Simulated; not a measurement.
Geometry relaxation of SiC (part 1 of 2)

SiC (F-43m, 2 atoms in the cell), computed with DFT, PBE, PAW with the program's default frozen-core files, scalar-relativistic, no spin polarisation.

The structure was built on a prototype by a generator; it need not be a known phase. It belongs to a series of runs on one base structure; here: zincblende relaxed under pressure, PAW files. Figures and captions count atoms from 1; the log counts them from 0 in places.

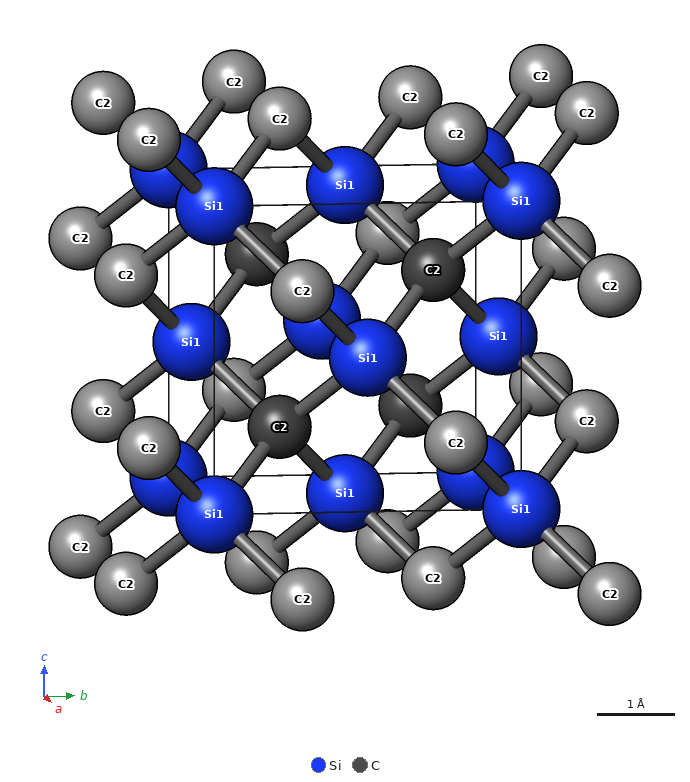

*The structure as given in the input (ball-and-stick view of the cell 4 times as large as that of the calculation, set on its symmetry axes, seen at an oblique angle; neighbours outside the cell are drawn fainter; atoms are numbered from 1 in the order of the input).*

**Input file**
```yaml
crystal:
  lattice:
    - [0.0, 2.0184287174, 2.0184287174]
    - [2.0184287174, 0.0, 2.0184287174]
    - [2.0184287174, 2.0184287174, 0.0]
  atoms:
    - { symbol: Si, position: [0.0, 0.0, 0.0] }
    - { symbol: C, position: [0.25, 0.25, 0.25] }
kpoints:
  mp_grid: { grid: [16, 16, 16] }
scf:
  occupations: { method: fermi_dirac, width: 0.1 }
hamiltonian:
  xc: pbe
  pseudopotentials: { kind: paw }
output:
  forces: true
  stress: true
  eigenvalues: true
relax:
  f_tol: 0.005
  max_steps: 40
  cell: { p_target: 51.0, stress_tol: 0.03 }
```

Run as:
```bash
dft run input.yaml --threads 1 --pin off --max-ram 3584MiB --backend cpu --events-out ev --progress --plain --runs-dir out
```

**The program's output**
```
Engine: dft, aarch64-unknown-linux-gnu
Pseudopotentials: kind: paw
Pseudopotential: Si, paw, valence charge 4, recommended cutoff 420 eV (normal), Si.paw
Pseudopotential: C, paw, valence charge 4, recommended cutoff 420 eV (normal), C.paw
Functional definition: PBE
  parameter kappa = 0.804
  parameter beta = 0.06672455060314922
  exchange = pbe_x(kappa = kappa, mu = beta*pi^2/3)
  correlation = pbe_c(beta = beta)
Crystal: 2 atoms, lattice volume = 16.446 Å³
Basis set: ecut = 420 eV, 331 PW (Γ), exchange–correlation on 40×40×40 points (8 copies of the dense FFT grid, shifted against one another)
Bands: 8, of which v1, the nominal top of the filled ones, is band 4 counted from 1 (3 counted from 0)
Symmetry: 24 space group operations
Space group: F-43m (ITA 216), of the structure as read, at distance tolerance 2.5e-5 Å
k-points: 145 of 4096 (time reversal used)
Non-local potential: Si, projectors of the file, l = 0: 2, l = 1: 2, l = 2: 2
Non-local potential: C, projectors of the file, l = 0: 2, l = 1: 2, l = 2: 1
PAW form: soft (Blöchl's): semilocal exchange-correlation on the pseudo side does not see the compensation charge
PAW one-centre angular grid: Si, 110 points (default); XC on 64 Gauss nodes
PAW one-centre angular grid: C, 110 points (default); XC on 64 Gauss nodes
Initial density: superposition of atomic densities (neutral atoms: chi_scale 0, normalization atom), corrected by the library's trained network
Initial wavefunctions: pseudopotential atomic-orbital guess
Functional: x = pbe(κ = 0.804, μ = 0.2195149727645171), c = pbe(β = 0.06672455060314922)
SCF iter   1: F=—  HF=-886.189314 eV  |F-HF|=—  |Δ(HF+E_count)|=         —  Δρ=2.86e-3  dr2=1.05e-3  ethr=1.77e-3  ⟨swp⟩=5.3  Hψ=9388  notcnv=0
preconditioner: auto → none  [insulator: Δε(μ)=1.123 eV  Ē_g=16.276 eV  σ=0.100 eV  W_gap=0.99  n_scr=0 (ndim 8)  ℏωp=25.9 eV  f_vac=0.000  D(μ)=0.00/eV (n_scr^D=0)  ε∞_Penn≈3.5]
SCF iter   2: F=—  HF=-886.189415 eV  |F-HF|=—  |Δ(HF+E_count)|=   1.01e-4  Δρ=1.43e-3  dr2=2.41e-4  ethr=1.32e-5  ⟨swp⟩=1.5  Hψ=2456  notcnv=0
SCF iter   3: F=—  HF=-886.189470 eV  |F-HF|=—  |Δ(HF+E_count)|=   5.49e-5  Δρ=2.68e-4  dr2=1.08e-5  ethr=3.01e-6  ⟨swp⟩=1.0  Hψ=1160  notcnv=0
SCF iter   4: F=—  HF=-886.189515 eV  |F-HF|=—  |Δ(HF+E_count)|=   4.46e-5  Δρ=3.94e-5  dr2=1.79e-7  ethr=1.35e-7  ⟨swp⟩=2.4  Hψ=1675  notcnv=0
iter 5 did not close the SCF: its close was put off for the readings that it lacked (scf_convergence_deferred on its scf_iter line)
SCF iter   5: F=-886.189515 eV  HF=-886.189515 eV  |F-HF|=6.49e-10  |Δ(HF+E_count)|=   1.55e-8  Δρ=8.03e-6  dr2=4.84e-9  ethr=2.24e-9  ⟨swp⟩=2.4  Hψ=1698  notcnv=0
SCF iter   6: F=-886.189515 eV  HF=-886.189515 eV  |F-HF|=1.00e-10  |Δ(HF+E_count)|=   2.10e-9  Δρ=1.37e-6  dr2=2.62e-10  ethr=6.05e-11  ⟨swp⟩=1.2  Hψ=3575  notcnv=0
SCF 1 converged in 6 iterations: F = -886.189515 eV  dr2 = 2.62e-10
  greatest PAW one-centre occupation: 0.683 electrons in one spin orbital (limit 2), on the C atom at site 1 (counted from 0), in its partial waves of l = 0
relax step   1: F+E_penalty+E_count = -886.18951462 eV  Δ(F+E_penalty+E_count) = +0.000e0 eV  max|allowed force component| = 2.961e-16 eV/Å  Δτ_max = 0.0000 Å  P = +83.020 GPa  Ω = 16.446 Å³  (6 SCF iters, dr2 threshold 1.00e-7 eV, accepted)
Crystal: 2 atoms, lattice volume = 17.139 Å³
Initial density: handed on by an earlier stage of this run
Initial wavefunctions: those handed on with the density
iter 1 solved again at ethr=4.18e-4 eV; its pass at ethr=3.10e-3 eV (dr2=3.35e-2 eV) is discarded
SCF iter   1: F=—  HF=-886.515320 eV  |F-HF|=—  |Δ(HF+E_count)|=         —  Δρ=1.32e-2  dr2=3.35e-2  ethr=4.18e-4  ⟨swp⟩=1.0  Hψ=10426  notcnv=0
preconditioner: auto → none  [insulator: Δε(μ)=1.015 eV  Ē_g=15.800 eV  σ=0.100 eV  W_gap=0.98  n_scr=0 (ndim 8)  ℏωp=25.4 eV  f_vac=0.000  D(μ)=0.00/eV (n_scr^D=0)  ε∞_Penn≈3.6]
SCF iter   2: F=—  HF=-886.504346 eV  |F-HF|=—  |Δ(HF+E_count)|=   1.10e-2  Δρ=2.20e-3  dr2=5.42e-4  ethr=4.18e-4  ⟨swp⟩=2.4  Hψ=2227  notcnv=0
SCF iter   3: F=—  HF=-886.504193 eV  |F-HF|=—  |Δ(HF+E_count)|=   1.52e-4  Δρ=8.43e-4  dr2=8.60e-5  ethr=6.77e-6  ⟨swp⟩=2.1  Hψ=1719  notcnv=0
SCF iter   4: F=—  HF=-886.504234 eV  |F-HF|=—  |Δ(HF+E_count)|=   4.09e-5  Δρ=1.41e-4  dr2=2.34e-6  ethr=1.08e-6  ⟨swp⟩=2.0  Hψ=1724  notcnv=0
SCF iter   5: F=-886.504235 eV  HF=-886.504235 eV  |F-HF|=1.44e-8  |Δ(HF+E_count)|=   7.73e-7  Δρ=1.12e-5  dr2=1.15e-8  ethr=2.50e-9  ⟨swp⟩=6.0  Hψ=6169  notcnv=0
SCF 2 converged in 5 iterations: F = -886.504235 eV  dr2 = 1.15e-8
  greatest PAW one-centre occupation: 0.674 electrons in one spin orbital (limit 2), on the C atom at site 1 (counted from 0), in its partial waves of l = 0
relax step   2: F+E_penalty+E_count = -886.50423514 eV  Δ(F+E_penalty+E_count) = -3.147e-1 eV  max|allowed force component| = 1.249e-16 eV/Å  Δτ_max = 0.0000 Å  P = +63.734 GPa  Ω = 17.139 Å³  energy of the carried Pulay correction = -1.314e-3 eV  (5 SCF iters, dr2 threshold 2.00e-7 eV, accepted)
Crystal: 2 atoms, lattice volume = 17.629 Å³
iter 1 solved again at ethr=1.91e-4 eV; its pass at ethr=3.10e-3 eV (dr2=1.53e-2 eV) is discarded
SCF iter   1: F=—  HF=-886.684760 eV  |F-HF|=—  |Δ(HF+E_count)|=         —  Δρ=8.69e-3  dr2=1.51e-2  ethr=1.91e-4  ⟨swp⟩=1.0  Hψ=9827  notcnv=0
preconditioner: auto → none  [insulator: Δε(μ)=1.096 eV  Ē_g=15.538 eV  σ=0.100 eV  W_gap=0.99  n_scr=0 (ndim 8)  ℏωp=25.0 eV  f_vac=0.000  D(μ)=0.00/eV (n_scr^D=0)  ε∞_Penn≈3.6]
SCF iter   2: F=—  HF=-886.679874 eV  |F-HF|=—  |Δ(HF+E_count)|=   4.89e-3  Δρ=1.54e-3  dr2=2.82e-4  ethr=1.89e-4  ⟨swp⟩=2.4  Hψ=2143  notcnv=0
SCF iter   3: F=—  HF=-886.679795 eV  |F-HF|=—  |Δ(HF+E_count)|=   7.89e-5  Δρ=5.68e-4  dr2=4.18e-5  ethr=3.53e-6  ⟨swp⟩=2.2  Hψ=1712  notcnv=0
SCF iter   4: F=—  HF=-886.679838 eV  |F-HF|=—  |Δ(HF+E_count)|=   4.33e-5  Δρ=8.89e-5  dr2=9.39e-7  ethr=5.22e-7  ⟨swp⟩=2.0  Hψ=1727  notcnv=0
SCF iter   5: F=-886.679838 eV  HF=-886.679838 eV  |F-HF|=6.20e-9  |Δ(HF+E_count)|=   3.98e-7  Δρ=6.82e-6  dr2=4.09e-9  ethr=2.50e-9  ⟨swp⟩=5.5  Hψ=6009  notcnv=0
SCF 3 converged in 5 iterations: F = -886.679838 eV  dr2 = 4.09e-9
  greatest PAW one-centre occupation: 0.669 electrons in one spin orbital (limit 2), on the C atom at site 1 (counted from 0), in its partial waves of l = 0
relax step   3: F+E_penalty+E_count = -886.67983830 eV  Δ(F+E_penalty+E_count) = -1.756e-1 eV  max|allowed force component| = 9.714e-17 eV/Å  Δτ_max = 0.0000 Å  P = +51.899 GPa  Ω = 17.629 Å³  energy of the carried Pulay correction = -2.211e-3 eV  (5 SCF iters, dr2 threshold 2.00e-7 eV, accepted)
Crystal: 2 atoms, lattice volume = 17.667 Å³
iter 1 solved again at ethr=1.10e-6 eV; its pass at ethr=3.10e-3 eV (dr2=8.82e-5 eV) is discarded
SCF iter   1: F=—  HF=-886.692081 eV  |F-HF|=—  |Δ(HF+E_count)|=         —  Δρ=6.58e-4  dr2=8.70e-5  ethr=1.10e-6  ⟨swp⟩=1.0  Hψ=9337  notcnv=0
preconditioner: auto → none  [insulator: Δε(μ)=1.191 eV  Ē_g=15.550 eV  σ=0.100 eV  W_gap=0.99  n_scr=0 (ndim 8)  ℏωp=25.0 eV  f_vac=0.000  D(μ)=0.00/eV (n_scr^D=0)  ε∞_Penn≈3.6]
SCF iter   2: F=—  HF=-886.692098 eV  |F-HF|=—  |Δ(HF+E_count)|=   1.75e-5  Δρ=1.20e-4  dr2=1.76e-6  ethr=1.09e-6  ⟨swp⟩=2.5  Hψ=1686  notcnv=0
SCF iter   3: F=—  HF=-886.692098 eV  |F-HF|=—  |Δ(HF+E_count)|=   4.76e-7  Δρ=4.44e-5  dr2=2.60e-7  ethr=2.50e-9  ⟨swp⟩=5.1  Hψ=5957  notcnv=0
SCF iter   4: F=-886.692098 eV  HF=-886.692098 eV  |F-HF|=2.25e-9  |Δ(HF+E_count)|=   1.22e-8  Δρ=6.93e-6  dr2=5.59e-9  ethr=2.50e-9  ⟨swp⟩=4.7  Hψ=4859  notcnv=0
SCF 4 converged in 4 iterations: F = -886.692098 eV  dr2 = 5.59e-9
relax step   4: F+E_penalty+E_count = -886.69209789 eV  Δ(F+E_penalty+E_count) = -1.226e-2 eV  max|allowed force component| = 6.014e-17 eV/Å  Δτ_max = 0.0000 Å  P = +51.029 GPa  Ω = 17.667 Å³  energy of the carried Pulay correction = -2.280e-3 eV  (4 SCF iters, dr2 threshold 2.00e-7 eV, accepted)
Initial wavefunctions: pseudopotential atomic-orbital guess (no wavefunctions were taken with the density)
iter 1 solved again at ethr=6.47e-8 eV; its pass at ethr=3.10e-3 eV (dr2=5.18e-6 eV) is discarded
SCF iter   1: F=—  HF=-886.695415 eV  |F-HF|=—  |Δ(HF+E_count)|=         —  Δρ=3.86e-4  dr2=4.13e-6  ethr=6.47e-8  ⟨swp⟩=3.0  Hψ=12878  notcnv=0
preconditioner: auto → none  [insulator: Δε(μ)=1.198 eV  Ē_g=15.552 eV  σ=0.100 eV  W_gap=0.99  n_scr=0 (ndim 8)  ℏωp=25.0 eV  f_vac=0.000  D(μ)=0.00/eV (n_scr^D=0)  ε∞_Penn≈3.6]
SCF iter   2: F=—  HF=-886.695467 eV  |F-HF|=—  |Δ(HF+E_count)|=   5.18e-5  Δρ=1.89e-4  dr2=8.21e-7  ethr=5.16e-8  ⟨swp⟩=2.0  Hψ=1739  notcnv=0
SCF iter   3: F=—  HF=-886.695469 eV  |F-HF|=—  |Δ(HF+E_count)|=   2.61e-6  Δρ=4.63e-5  dr2=8.43e-8  ethr=1.03e-8  ⟨swp⟩=2.0  Hψ=1741  notcnv=0
SCF iter   4: F=—  HF=-886.695469 eV  |F-HF|=—  |Δ(HF+E_count)|=   1.25e-7  Δρ=3.43e-6  dr2=4.77e-10  ethr=1.05e-9  ⟨swp⟩=2.0  Hψ=1713  notcnv=0
SCF iter   5: F=—  HF=-886.695469 eV  |F-HF|=—  |Δ(HF+E_count)|=  8.67e-10  Δρ=3.21e-7  dr2=7.79e-12  ethr=5.97e-12  ⟨swp⟩=2.5  Hψ=1731  notcnv=0
SCF iter   6: F=-886.695469 eV  HF=-886.695469 eV  |F-HF|=1.14e-13  |Δ(HF+E_count)|=  6.93e-12  Δρ=3.29e-8  dr2=6.88e-14  ethr=1.00e-12  ⟨swp⟩=5.0  Hψ=3949  notcnv=0
SCF 5 converged in 6 iterations: F = -886.695469 eV  dr2 = 6.88e-14
relax step   5: F+E_penalty+E_count = -886.69546932 eV  Δ(F+E_penalty+E_count) = -3.371e-3 eV  max|allowed force component| = 7.864e-17 eV/Å  Δτ_max = 0.0000 Å  P = +51.325 GPa  Ω = 17.667 Å³  stress off target by 3.25e-1 GPa  SCF on the basis re-selected at this cell (its energy is not comparable with the rows above)  (6 SCF iters)
basis re-selected at this cell: Δ(F+E_penalty+E_count) = -3.371e-3 eV, ΔP = +0.296 GPa vs the last step (what re-selecting the basis moved, of the pressure what is left beyond the Pulay correction that the steps carried, after the strain that the cell walked since its last selection, with what the two solves' SCF thresholds leave and, on support functions, any second-order correction that the steps lacked; it is no measure of the basis error at this ecutwfc). This SCF's stress stands 3.25e-1 GPa from its target on what of the cell is left free (relax.cell.stress_tol is 3.00e-2 GPa) and its largest allowed force component is 7.86e-17 eV/Å (relax.f_tol is 5.00e-3 eV/Å): not within both, so this SCF does not close the relaxation
Crystal: 2 atoms, lattice volume = 17.682 Å³
iter 1 solved again at ethr=1.54e-7 eV; its pass at ethr=3.10e-3 eV (dr2=1.24e-5 eV) is discarded
SCF iter   1: F=—  HF=-886.699995 eV  |F-HF|=—  |Δ(HF+E_count)|=         —  Δρ=2.46e-4  dr2=1.22e-5  ethr=1.54e-7  ⟨swp⟩=1.0  Hψ=9364  notcnv=0
preconditioner: auto → none  [insulator: Δε(μ)=1.195 eV  Ē_g=15.543 eV  σ=0.100 eV  W_gap=0.99  n_scr=0 (ndim 8)  ℏωp=25.0 eV  f_vac=0.000  D(μ)=0.00/eV (n_scr^D=0)  ε∞_Penn≈3.6]
SCF iter   2: F=—  HF=-886.700037 eV  |F-HF|=—  |Δ(HF+E_count)|=   4.21e-5  Δρ=4.55e-5  dr2=2.55e-7  ethr=1.52e-7  ⟨swp⟩=2.5  Hψ=1680  notcnv=0
SCF iter   3: F=-886.700037 eV  HF=-886.700037 eV  |F-HF|=7.25e-9  |Δ(HF+E_count)|=   7.60e-8  Δρ=1.64e-5  dr2=3.57e-8  ethr=2.50e-9  ⟨swp⟩=4.7  Hψ=5233  notcnv=0
SCF 6 converged in 3 iterations: F = -886.700037 eV  dr2 = 3.57e-8
```

The run behind this (2 atoms in its input) took 17 s (wall time) on one thread of Arm Neoverse V2, with a peak memory of 0.31 GiB. The host was shared, so the time is rough. The program was a development build.
